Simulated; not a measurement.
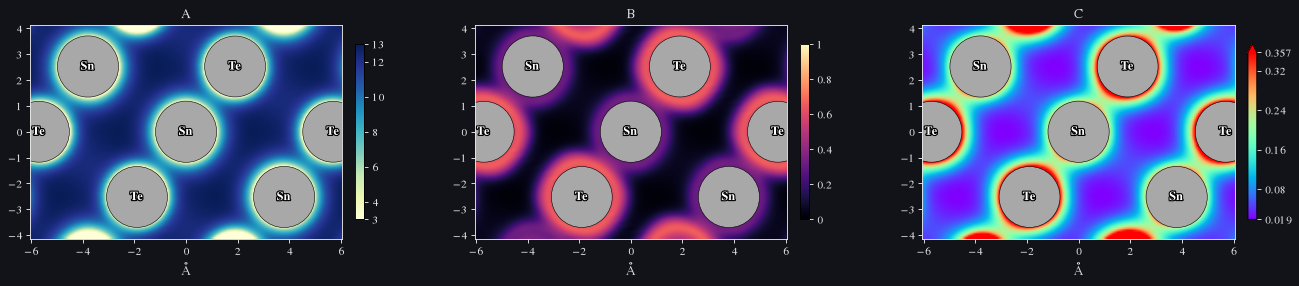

SnTe: 3 fields on the (110) plane of the conventional cell, with unlabelled colour scales. Grey discs cover the atomic cores.

Space group R-3m; started from the rocksalt prototype, which need not be the ambient phase; changed on purpose from its base cell (epitaxial 111 strain -3.0%).

Level of theory: DFT, r2SCAN, plane waves, PAW.

Match the panels to the quantities (electron localisation function, electrostatic potential energy of an electron and valence pseudo-density).

Panel A: electrostatic potential energy of an electron (low next to the atoms, rising into the space between them). Panel B: electron localisation function. Panel C: valence pseudo-density. From the grid: Sn–Te (3.16 Å): the density is about 0.22 e/Å³ at the midpoint; the ELF peaks at about 0.65 in the valence shell of Te, 1.3 Å from its nucleus, and drops to about 0.30 between the two atoms.

Cost: the r2SCAN single point behind this (2 atoms in its input) took 5 s of wall time on 2 threads of AMD EPYC 7R13 (Zen 3), with a peak memory of 0.75 GiB. The host was shared, so the time is rough. The program was a development build.
